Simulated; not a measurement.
# B$_{12}$N$_{11}$: what the fields show

```cif
data_structure
_symmetry_space_group_name_H-M 'P 1'
_symmetry_Int_Tables_number 1
_cell_length_a 9.7141
_cell_length_b 7.4478
_cell_length_c 6.7127
_cell_angle_alpha 89.983
_cell_angle_beta 120.329
_cell_angle_gamma 90.011
_cell_volume 419.19
loop_
_atom_site_label
_atom_site_type_symbol
_atom_site_fract_x
_atom_site_fract_y
_atom_site_fract_z
_atom_site_occupancy
B1 B 0.50182 0.66556 0.50243 1
B2 B 0.00182 0.16556 0.50243 1
B3 B 0.75776 0.34398 0.25940 1
B4 B 0.25776 0.84398 0.25940 1
B5 B 0.50180 0.33446 0.50252 1
B6 B 0.00180 0.83446 0.50252 1
B7 B 0.98562 0.50003 0.48610 1
B8 B 0.48562 0.00003 0.48610 1
B9 B 0.75145 0.99999 0.25245 1
B10 B 0.25145 0.49999 0.25245 1
B11 B 0.99975 0.00000 0.00191 1
B12 B 0.49975 0.50000 0.00191 1
B13 B 0.75478 0.49999 0.74836 1
B14 B 0.25478 0.99999 0.74836 1
B15 B 0.50373 0.16940 0.00275 1
B16 B 0.00373 0.66940 0.00275 1
B17 B 0.74733 0.16494 0.74698 1
B18 B 0.24733 0.66494 0.74698 1
B19 B 0.75790 0.65598 0.25900 1
B20 B 0.25790 0.15598 0.25900 1
B21 B 0.50377 0.83057 0.00268 1
B22 B 0.00377 0.33057 0.00268 1
B23 B 0.74735 0.83506 0.74684 1
B24 B 0.24735 0.33506 0.74684 1
N1 N 0.83505 0.17111 0.33748 1
N2 N 0.33505 0.67111 0.33748 1
N3 N 0.58965 0.33804 0.09174 1
N4 N 0.08965 0.83804 0.09174 1
N5 N 0.83508 0.82891 0.33740 1
N6 N 0.33508 0.32891 0.33740 1
N7 N 0.58526 0.99999 0.08390 1
N8 N 0.08526 0.49999 0.08390 1
N9 N 0.83248 0.00000 0.83434 1
N10 N 0.33248 0.50000 0.83434 1
N11 N 0.58609 0.50002 0.58544 1
N12 N 0.08609 0.00002 0.58544 1
N13 N 0.83545 0.66951 0.83263 1
N14 N 0.33545 0.16951 0.83263 1
N15 N 0.57727 0.16360 0.57790 1
N16 N 0.07727 0.66360 0.57790 1
N17 N 0.58974 0.66194 0.09152 1
N18 N 0.08974 0.16194 0.09152 1
N19 N 0.83545 0.33048 0.83276 1
N20 N 0.33545 0.83048 0.83276 1
N21 N 0.57730 0.83645 0.57762 1
N22 N 0.07730 0.33645 0.57762 1
```

Space group Cm (the run itself found P1); a generated structure, not necessarily the stable one; computed without spin polarisation.

Theory: DFT PBE+D3(BJ), scalar-relativistic, plane waves, PAW.

Core electrons are frozen (PAW), and the valence fields are smoothed inside the atomic spheres.

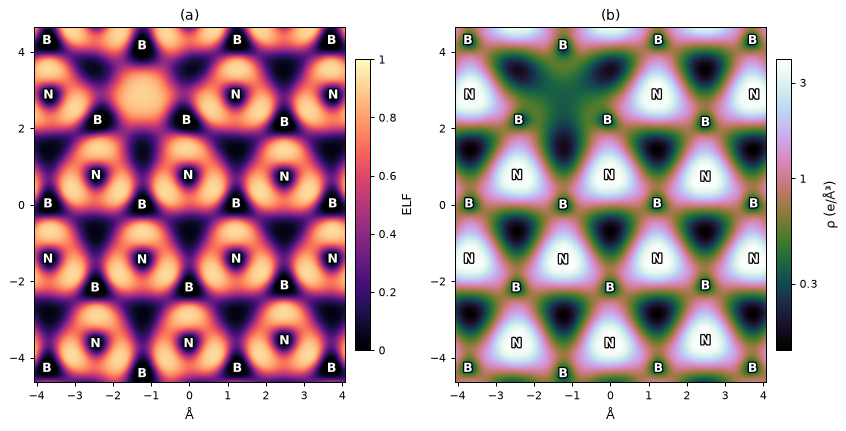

Figure 1. (a) electron localisation function; (b) valence pseudo-density on the (101̄) plane of the conventional cell.

What does the map show?

The plane passes through B and N nuclei. B–N (1.43 Å): ρ at the midpoint is about 1.9 e/Å³; the ELF peaks at about 0.95 between the atoms. Between the atoms the lowest density in this plane is 0.14 e/Å³.

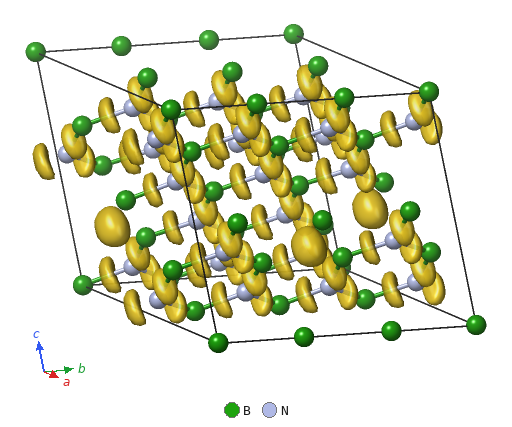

Figure 2. Isosurface of the electron localisation function at 0.85 (yellow), seen slightly off an axis. Only the valence region is drawn (cores and ρ < 0.01 e/Å³ removed). Sticks mark near contacts.

What do the ELF domains correspond to?

The surface consists of 66 regions between bonded B–N atoms and two pockets between the atoms, centred on no nucleus (multi-centre or interstitial), counted in one cell of 46 atoms. Regions shared between cells count once.

Metal or insulator at this level of theory?

It is metallic or semimetallic at this level of theory: no gap opens.

The PBE+D3(BJ) single point behind this (23 atoms in its input) needed 22 s (wall time) on 4 threads of Intel Xeon Platinum 8488C (Sapphire Rapids), with a peak memory of 1 GiB. Command: `dft run input.yaml --threads 4 --pin off --max-ram 9216MiB --backend cpu --events-out ev --progress --plain --runs-dir out`. The host was shared, and the program was a development build.
